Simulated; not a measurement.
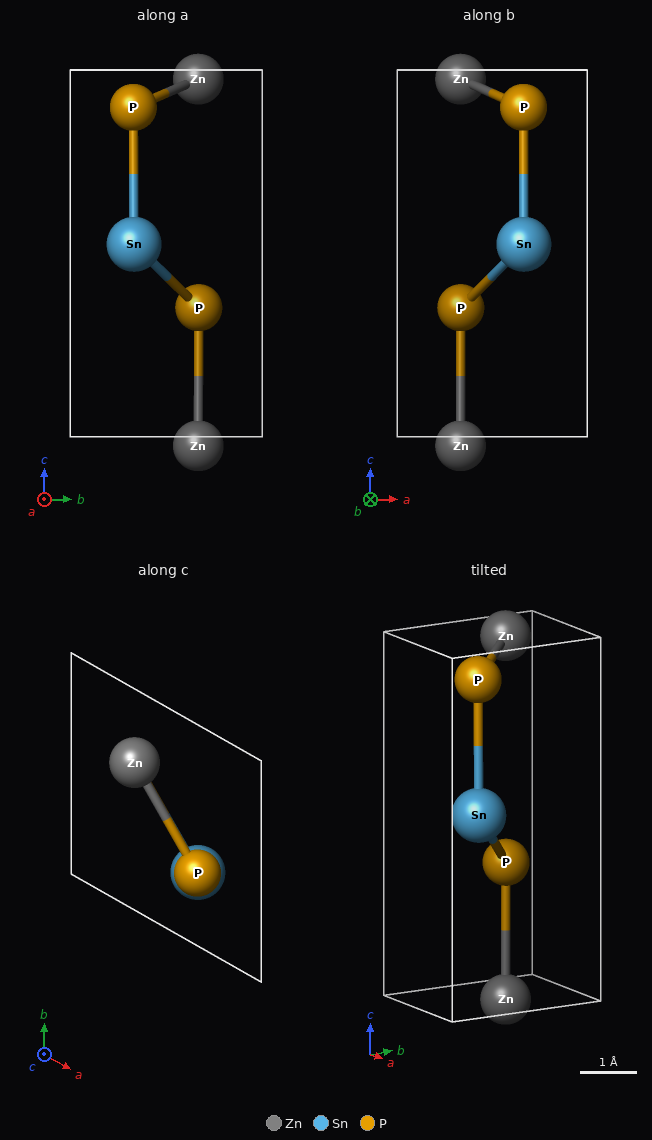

The crystal in a ball-and-stick representation, seen along the a axis, along the b axis, along the c axis and slightly off an axis. The lines enclose the unit cell; boundary atoms appear with their images.

Lattice parameters: a = 3.927 Å, b = 3.973 Å, c = 6.586 Å, α = 90.00°, β = 90.00°, γ = 119.61°. Put a along x and b in the xy plane.

**Put the structure into a POSCAR file, with free fractional coordinates to two decimals.**

```
Zn Sn P
1.0
     3.927    0.000    0.000
    -1.963    3.454    0.000
     0.000    0.000    6.586
Zn Sn P
1 1 2
Direct
  0.33 0.67 0.98
  0.67 0.33 0.52
  0.33 0.67 0.35
  0.66 0.33 0.90
```

The starting point was a structure type filled with these elements by a generator (whether the compound takes this form wasn't checked). The cell was then strained or its atoms displaced on purpose. It was the input of a calculation with the program.

Run time: the PBE single point behind this (4 atoms in its input) needed 27 s (wall time) on 4 threads (processor not recorded). Launch command: `dft run input.yaml --threads 4 --pin off --max-ram 3686MiB --backend cpu --events-out ev --progress --plain --runs-dir out`. The program was a development build.
